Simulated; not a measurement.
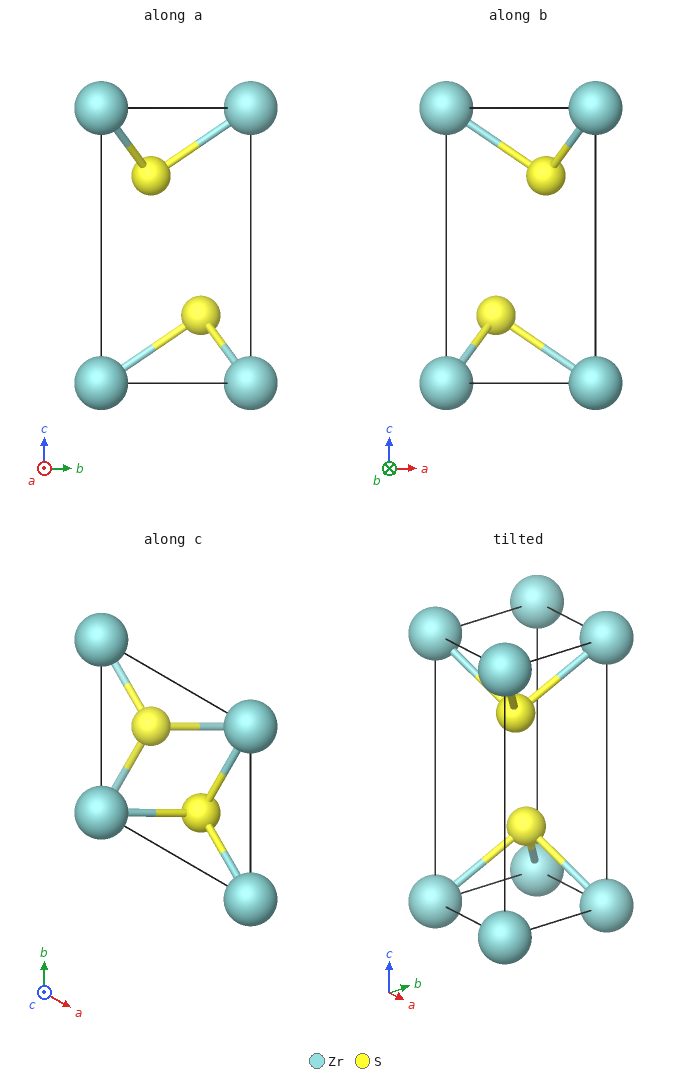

Ball-and-stick drawing of the structure, looking along the a axis, along the b axis, along the c axis and slightly off an axis. Atoms at the boundary of the unit cell (the box) are drawn once for each face, edge or corner they touch.

Lattice parameters: a = 3.6744 Å, b = 3.6808 Å, c = 5.8569 Å, α = 90.000°, β = 90.000°, γ = 120.172°.

Record the structure as a CIF in P1 with every atom of the cell, with free fractional coordinates to two decimals.

Answer.
```cif
data_structure
_symmetry_space_group_name_H-M 'P 1'
_symmetry_Int_Tables_number 1
_cell_length_a 3.6744
_cell_length_b 3.6808
_cell_length_c 5.8569
_cell_angle_alpha 90.000
_cell_angle_beta 90.000
_cell_angle_gamma 120.172
_cell_volume 68.48
loop_
_atom_site_label
_atom_site_type_symbol
_atom_site_fract_x
_atom_site_fract_y
_atom_site_fract_z
_atom_site_occupancy
Zr1 Zr 0.00 0.00 0.00 1
S1 S 0.33 0.67 0.25 1
S2 S 0.67 0.33 0.75 1
```

The structure was taken from a structure type filled with these elements by a generator (whether the compound takes this form wasn't checked). The cell was then strained or its atoms displaced on purpose. A calculation with the program used it as input.

The HSE06 single point behind this (3 atoms in its input) took 73 s on 4 threads (processor not recorded). The program was a development build.
